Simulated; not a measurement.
**TiBe$_{2}$: a changed input and its effect**

System: TiBe$_{2}$ (6 atoms in the cell).
Method of the first run: DFT with r2SCAN, PAW plane waves, no spin polarisation.

The structure is a generated one, with these elements put on the sites of a known structure type; it need not be a known phase. Text and figures count atoms from 1; the logs count them from 0 in places.

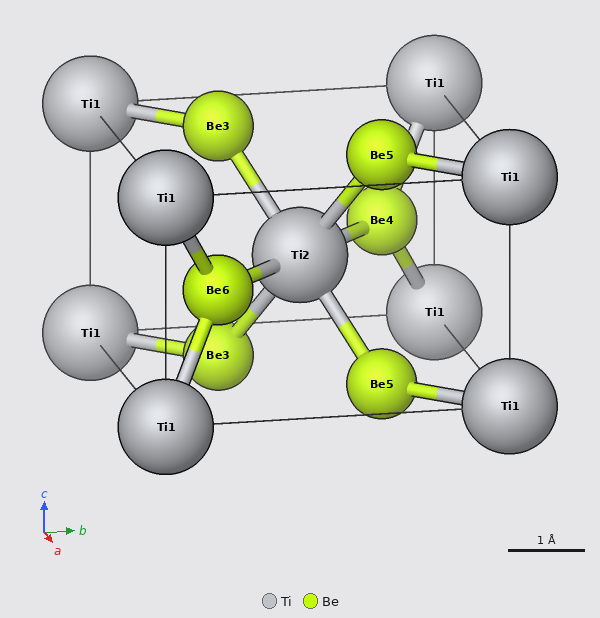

The structure (ball-and-stick view of the cell of the calculation, seen slightly off an axis; atoms are numbered from 1 in the order of the input). Near neighbours in the crystal (not all of them lie inside the picture): Ti has 6 Be at 2.00 to 2.02 Å; Be has 3 Ti at 2.00 to 2.02 Å.

## Input file, the first run
```yaml
crystal:
  lattice:
    - [4.6353399, 0.0, 0.0]
    - [0.0, 4.6353399, 0.0]
    - [0.0, 0.0, 3.13675672]
  atoms:
    - { symbol: Ti, position: [0.0, 0.0, 0.0] }
    - { symbol: Ti, position: [0.5, 0.5, 0.5] }
    - { symbol: Be, position: [0.3052, 0.3052, 0.0] }
    - { symbol: Be, position: [0.1948, 0.8052, 0.5] }
    - { symbol: Be, position: [0.6948, 0.6948, 0.0] }
    - { symbol: Be, position: [0.8052, 0.1948, 0.5] }
  symmetry: { tolerance: 0.0003 }
kpoints:
  mp_grid: { grid: [4, 4, 6], shift: [0, 0, 0] }
magnetization:
  spin_polarized: false
scf:
  occupations: { method: fermi_dirac }
hamiltonian:
  pseudopotentials: { kind: paw }
  xc: r2scan
basis:
  ecutwfc: 500
output:
  forces: true
  stress: true
  eigenvalues: true
```

Launched with:
```bash
dft run input.yaml --threads 1 --pin off --max-ram 2560MiB --backend cpu --events-out ev --progress --plain --runs-dir out
```

Hardware: 1 thread of Intel Xeon (Sapphire Rapids), 128 GiB of memory available, shared host.

## Output, shortened to warnings, some set-up lines, iterations and results (the first run)
```
Basis set: ecut = 500 eV, 1695 PW (Γ), exchange–correlation on 144×144×96 points (64 copies of the dense FFT grid, shifted against one another)
Symmetry: 16 space group operations
k-points: 24 of 96
Initial density: superposition of atomic densities (neutral atoms: chi_scale 0, normalization atom), corrected by the library's trained network
[...]
SCF iter   1: F=—  HF=-5367.752318 eV  |F-HF|=—  |Δ(HF+E_count)|=         —  Δρ=2.14e-2  dr2=2.24e-1  dr2_τ=2.78e-1  ethr=1.77e-3  ⟨swp⟩=5.4  Hψ=2596  notcnv=0
SCF iter   2: F=—  HF=-5367.969934 eV  |F-HF|=—  |Δ(HF+E_count)|=   2.18e-1  Δρ=1.26e-2  dr2=6.08e-2  dr2_τ=2.23e-3  ethr=7.00e-4  ⟨swp⟩=2.0  Hψ=1048  notcnv=0
SCF iter   3: F=—  HF=-5367.978841 eV  |F-HF|=—  |Δ(HF+E_count)|=   8.91e-3  Δρ=2.35e-3  dr2=3.86e-3  dr2_τ=2.97e-4  ethr=1.90e-4  ⟨swp⟩=2.2  Hψ=854  notcnv=0
SCF iter   4: F=—  HF=-5367.979441 eV  |F-HF|=—  |Δ(HF+E_count)|=   6.01e-4  Δρ=9.69e-4  dr2=5.53e-4  dr2_τ=2.99e-5  ethr=1.21e-5  ⟨swp⟩=2.0  Hψ=730  notcnv=0
SCF iter   5: F=—  HF=-5367.979569 eV  |F-HF|=—  |Δ(HF+E_count)|=   1.27e-4  Δρ=3.89e-4  dr2=1.43e-4  dr2_τ=5.43e-6  ethr=1.73e-6  ⟨swp⟩=2.3  Hψ=825  notcnv=0
SCF iter   6: F=—  HF=-5367.979576 eV  |F-HF|=—  |Δ(HF+E_count)|=   7.66e-6  Δρ=1.11e-4  dr2=1.10e-5  dr2_τ=2.06e-7  ethr=4.47e-7  ⟨swp⟩=2.0  Hψ=698  notcnv=0
SCF iter   7: F=—  HF=-5367.979585 eV  |F-HF|=—  |Δ(HF+E_count)|=   9.14e-6  Δρ=4.61e-5  dr2=1.04e-6  dr2_τ=5.37e-8  ethr=3.42e-8  ⟨swp⟩=2.0  Hψ=732  notcnv=0
SCF iter   8: F=-5367.979587 eV  HF=-5367.979587 eV  |F-HF|=8.46e-8  |Δ(HF+E_count)|=   1.36e-6  Δρ=7.72e-6  dr2=2.71e-8  dr2_τ=7.67e-10  ethr=3.13e-10  ⟨swp⟩=3.0  Hψ=2094  …
SCF 1 converged in 8 iterations: F = -5367.979587 eV  dr2 = 2.71e-8
SCF converged after 8 iterations
Free energy (F): -5367.979587 eV
Harris-Foulkes:  -5367.979587 eV  (|F-HF|=8.46e-8)
Internal energy: -5367.838513 eV  (E = F + TS)
E sigma→0 (E₀):  -5367.909050 eV
Entropy (-TS):   -0.141073 eV (-23.512 meV/atom)
Fermi energy:    9.776840 eV
--- Per-component energies (eV) ---
  E_band       = -353.168621
  E_kinetic    = 654.073604
  E_local      = -2265.411519  (includes V_loc(G=0)·N_el)
  E_nonlocal   = 51.971896
  E_hartree    = 962.862661
  E_xc         = -263.838115
  E_vxc        = -359.735657  (∫ρ·V_xc dr)
  E_paw        = -2368.447866  (= ΣΔE_a)
  E_vpaw       = -382.987530  (= ΣTr[D̂ρ^β])
  E_aug_tail   = 0.000212  (compensation charges beyond the density's cutoff)
  E_vtau       = 23.192150  (kinetic-family band-sum trace: ∫τ·v_τ [+ j·A + Jᵃ·Aᵃ] dr)
  E_ewald      = -2138.494364
  E_core_change = -0.555022  (= ΣΔE_core)
  E_smearing   = -0.141073  (= −TS)
  E_closure    = -0.000000  (closes the sum)
  Σ components = -5367.979587   (vs F -5367.979587, Δ=0.00e0)
--- Forces (eV/Å), atoms counted from 1 ---
  atom   1  Ti     0.00000000    -0.00000000     0.00000000
  atom   2  Ti     0.00000000     0.00000000     0.00000000
  atom   3  Be     0.28410654     0.28410654     0.00000000
  atom   4  Be    -0.28410654     0.28410654     0.00000000
  atom   5  Be    -0.28410654    -0.28410654     0.00000000
  atom   6  Be     0.28410654    -0.28410654     0.00000000
  max |Σ_I F_I| component: 5.55e-17 eV/Å
--- Stress (GPa, compression-positive) ---
       33.134554       0.000000       0.000000
        0.000000      33.134554       0.000000
        0.000000       0.000000      71.497873
  P = ⅓ Tr σ = 45.9223 GPa (459.223 kbar)
```

The input of the second run differs as follows (lines with − go, lines with + come):
```diff
-  occupations: { method: fermi_dirac }
+  occupations: { method: tetrahedron }
+  write_density: true
+  write_potential: true
+  elf: true
+  volumetric_format: npy
```

Predict how the results change.

The energy of the second run (smearing taken to zero) is 1.5 meV per atom higher, which measures how much it depends on this numerical setting. The largest force goes from 0.402 to 0.428 eV/Å. The number of SCF iterations is the same.

## Output, shortened to warnings, some set-up lines, iterations and results (the second run)
```
Warning: output.forces, output.stress, relax.cell or npt_langevin: where a Kohn–Sham band that disperses or a degenerate level is filled in part under the method tetrahedron, the forces or the stress that this run publishes need not agree with its energy (scf.occupations.method in the input reference, under Limitations); prefer a smearing scheme for the forces or the stress
Basis set: ecut = 500 eV, 1695 PW (Γ), exchange–correlation on 144×144×96 points (64 copies of the dense FFT grid, shifted against one another)
Symmetry: 16 space group operations
k-points: 24 of 96
Initial density: superposition of atomic densities (neutral atoms: chi_scale 0, normalization atom), corrected by the library's trained network
[...]
SCF iter   1: F=—  HF=-5367.672444 eV  |F-HF|=—  |Δ(HF+E_count)|=         —  Δρ=2.27e-2  dr2=2.48e-1  dr2_τ=2.82e-1  ethr=1.77e-3  ⟨swp⟩=6.2  Hψ=2783  notcnv=0
SCF iter   2: F=—  HF=-5367.889843 eV  |F-HF|=—  |Δ(HF+E_count)|=   2.17e-1  Δρ=1.33e-2  dr2=6.83e-2  dr2_τ=2.38e-3  ethr=7.76e-4  ⟨swp⟩=2.0  Hψ=1070  notcnv=0  defer=25
SCF iter   3: F=—  HF=-5367.899032 eV  |F-HF|=—  |Δ(HF+E_count)|=   9.19e-3  Δρ=2.47e-3  dr2=4.27e-3  dr2_τ=3.09e-4  ethr=2.14e-4  ⟨swp⟩=2.1  Hψ=850  notcnv=0  defer=25
SCF iter   4: F=—  HF=-5367.900019 eV  |F-HF|=—  |Δ(HF+E_count)|=   9.86e-4  Δρ=1.03e-3  dr2=6.19e-4  dr2_τ=3.30e-5  ethr=1.34e-5  ⟨swp⟩=2.1  Hψ=871  notcnv=0  defer=25
SCF iter   5: F=—  HF=-5367.899985 eV  |F-HF|=—  |Δ(HF+E_count)|=   3.31e-5  Δρ=4.37e-4  dr2=1.82e-4  dr2_τ=6.86e-6  ethr=1.93e-6  ⟨swp⟩=2.3  Hψ=919  notcnv=0  defer=25
SCF iter   6: F=—  HF=-5367.900063 eV  |F-HF|=—  |Δ(HF+E_count)|=   7.78e-5  Δρ=1.23e-4  dr2=1.35e-5  dr2_τ=2.63e-7  ethr=5.68e-7  ⟨swp⟩=2.0  Hψ=829  notcnv=0  defer=25
SCF iter   7: F=—  HF=-5367.900146 eV  |F-HF|=—  |Δ(HF+E_count)|=   8.32e-5  Δρ=5.51e-5  dr2=1.51e-6  dr2_τ=7.99e-8  ethr=4.20e-8  ⟨swp⟩=2.0  Hψ=868  notcnv=0  defer=25
SCF iter   8: F=-5367.900157 eV  HF=-5367.900157 eV  |F-HF|=1.07e-7  |Δ(HF+E_count)|=   1.08e-5  Δρ=9.66e-6  dr2=4.33e-8  dr2_τ=1.14e-9  ethr=3.13e-10  ⟨swp⟩=8.8  Hψ=3728  …
SCF 1 converged in 8 iterations: F = -5367.900157 eV  dr2 = 4.33e-8
SCF converged after 8 iterations
Stability not checked: this state was not tested for a lower state beside it, because cold or Methfessel-Paxton smearing, or corrected tetrahedra, fill the levels in a way that the test cannot read (fill_not_monotonic; see scf.lower_state_search)
Free energy (F): -5367.900157 eV
Harris-Foulkes:  -5367.900157 eV  (|F-HF|=1.07e-7)
Internal energy: -5367.872508 eV  (E = F + TS)
E sigma→0 (E₀):  -5367.900157 eV
Entropy (-TS):   -0.027649 eV (-4.608 meV/atom)
Fermi energy:    9.732503 eV
--- Per-component energies (eV) ---
  E_band       = -352.759112
  E_kinetic    = 654.302890
  E_local      = -2266.071271  (includes V_loc(G=0)·N_el)
  E_nonlocal   = 52.004127
  E_hartree    = 963.332372
  E_xc         = -263.898861
  E_vxc        = -359.796310  (∫ρ·V_xc dr)
  E_paw        = -2368.492590  (= ΣΔE_a)
  E_vpaw       = -383.052754  (= ΣTr[D̂ρ^β])
  E_aug_tail   = 0.000213  (compensation charges beyond the density's cutoff)
  E_vtau       = 23.183339  (kinetic-family band-sum trace: ∫τ·v_τ [+ j·A + Jᵃ·Aᵃ] dr)
  E_ewald      = -2138.494364
  E_core_change = -0.555022  (= ΣΔE_core)
  E_smearing   = -0.027649  (= −TS)
  E_closure    = -0.000000  (closes the sum)
  Σ components = -5367.900157   (vs F -5367.900157, Δ=0.00e0)
--- Forces (eV/Å), atoms counted from 1 ---
  atom   1  Ti     0.00000000    -0.00000000     0.00000000
  atom   2  Ti     0.00000000     0.00000000     0.00000000
  atom   3  Be     0.30256444     0.30256444     0.00000000
  atom   4  Be    -0.30256444     0.30256444     0.00000000
  atom   5  Be    -0.30256444    -0.30256444     0.00000000
  atom   6  Be     0.30256444    -0.30256444     0.00000000
  max |Σ_I F_I| component: 5.55e-17 eV/Å
--- Stress (GPa, compression-positive) ---
       32.828856       0.000000       0.000000
        0.000000      32.828856       0.000000
        0.000000       0.000000      72.246608
  P = ⅓ Tr σ = 45.9681 GPa (459.681 kbar)
```

## The two runs side by side

| quantity | the first run | the second run |
| --- | --- | --- |
| outcome | converged | converged |
| free energy per atom (eV) | −894.6633 | −894.6500 |
| energy per atom, smearing taken to zero (eV) | −894.6515 | −894.6500 |
| pressure (GPa) | 45.92 | 45.97 |
| largest force (eV/Å) | 0.402 | 0.428 |
| SCF iterations | 8 | 8 |
| irreducible k-points | 24 | 24 |
| plane waves at Γ | 1695 | 1695 |
| wall time (shared host) | 5.9 s | 5.8 s |

For the second run: Warnings: forces and stress from tetrahedron occupations may miss the slope of the energy.
